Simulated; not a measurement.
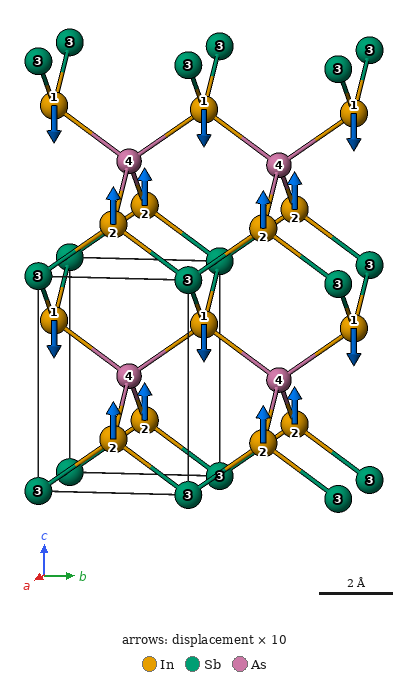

A relaxation of a crystal of In$_{2}$SbAs (a generated structure, set up in P-4m2) (coarse preliminary run). The starting structure is drawn; blue arrows show the displacements (the part carried along by the change of the cell is left out), 10 times their true length.

A ball-and-stick model of the cell of the calculation, repeated 1 × 2 × 2 with one cell outlined, seen slightly off an axis.

Theory: DFT PBE, scalar-relativistic, plane waves, PAW. Settings: plane-wave cutoff 420 eV; k-point mesh 4 × 4 × 4; occupations gaussian; smearing width 0.1 eV; no spin polarisation; cell and atoms relaxed; force threshold 0.04 eV/Å; at most 70 steps.

What happened in the run?

Answer. The largest moves relative to the cell, 0.11 Å, are those of In1 and In2. In2 goes along +c. Sb and As stay in place. The volume changes by +25.8 %, with a = b 4.203 → 4.562 Å (+8.5 %), c 5.944 → 6.345 Å (+6.8 %). Near-neighbour distances that change, for instance: In1–Sb3 2.574 → 2.840 Å, In1–As4 2.574 → 2.719 Å. Bond angles that change, for instance: As4–In1–As4 109.5° → 114.0°, In1–As4–In1 109.5° → 114.0°, Sb3–In1–Sb3 109.5° → 106.8°. The space group stays P-4m2 (No. 115). The energy falls by 1.332 eV per cell of the calculation in 4 accepted moves (5 points after the start). Largest force component: 1.7 eV/Å at the start, 0.0025 eV/Å at the end. The pressure goes from 17.30 to 0.09 GPa. The SCF was repeated once at an unchanged geometry on a basis and grid sized afresh for the cell, which shifted the energy by 7.7 meV per cell of the calculation at most.

Limits of the set-up: the k-point mesh is coarse for a cell with partly filled bands.

Cost: the PBE cell relaxation behind this (4 atoms in its input) took 29 s on one thread of Intel Xeon 6975P-C (Granite Rapids), with a peak memory of 0.45 GiB. Command: `dft run input.yaml --threads 1 --pin off --max-ram 2560MiB --backend cpu --events-out ev --progress --plain --runs-dir out`. The host was shared with other jobs. The program was a development build.
